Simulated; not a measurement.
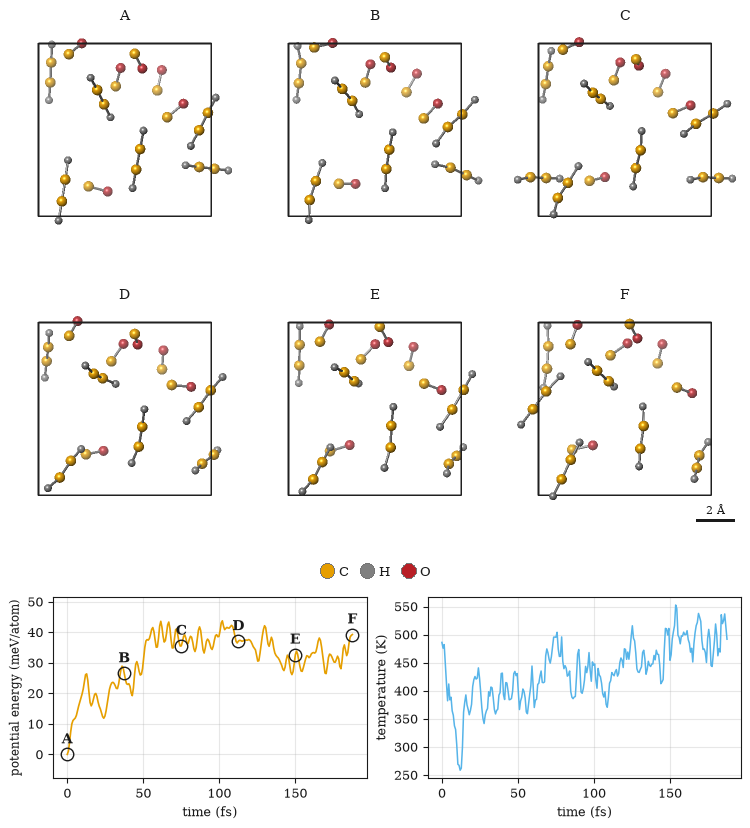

A Born-Oppenheimer molecular dynamics run of a periodic cell with 6 C2H2 + 6 CO at 0.701 g/cm³, 188 fs long. Frames (A at 0 fs, B at 38 fs, C at 75 fs, D at 112 fs, E at 150 fs, F at 188 fs) and the history of the run. The picture is a ball-and-stick view of the simulation cell, seen along the a axis. Atoms that leave the cell re-enter on the other side.

The calculation used DFT LDA, scalar-relativistic, plane waves, PAW. Run with plane-wave cutoff 420 eV; k-point mesh 1 × 1 × 1; Fermi-Dirac smearing 0.02 eV; low-accuracy preset; Langevin thermostat (NVT); set temperature 500 K; time step 0.75 fs; friction 0.02 per fs.

Question: Describe the run.

Answer: Over the second half the temperature averages 465 K (spread ±38 K). The potential energy still changes at the end, so equilibrium isn't shown. The potential energy in the second half lies on average 34.5 meV per atom above the first frame. Root-mean-square distances from the starting positions over the second half, with the common drift of all atoms taken out: H 0.80 Å, O 0.67 Å, C 0.53 Å. The heavy atoms stay within a fraction of a molecule's size of their starting places; so short a run doesn't tell a liquid from a solid.

Limits of the set-up: the program's low-accuracy preset was used.

Time and hardware: the LDA dynamics run behind this (36 atoms in its input) took 12 min of wall time on one thread of Arm Neoverse V2, with a peak memory of 0.58 GiB. The command was `dft run input.yaml --threads 1 --pin off --max-ram 3072MiB --backend cpu --events-out ev --progress --plain --runs-dir out`. The host was shared, so the time is rough. The program was a development build.
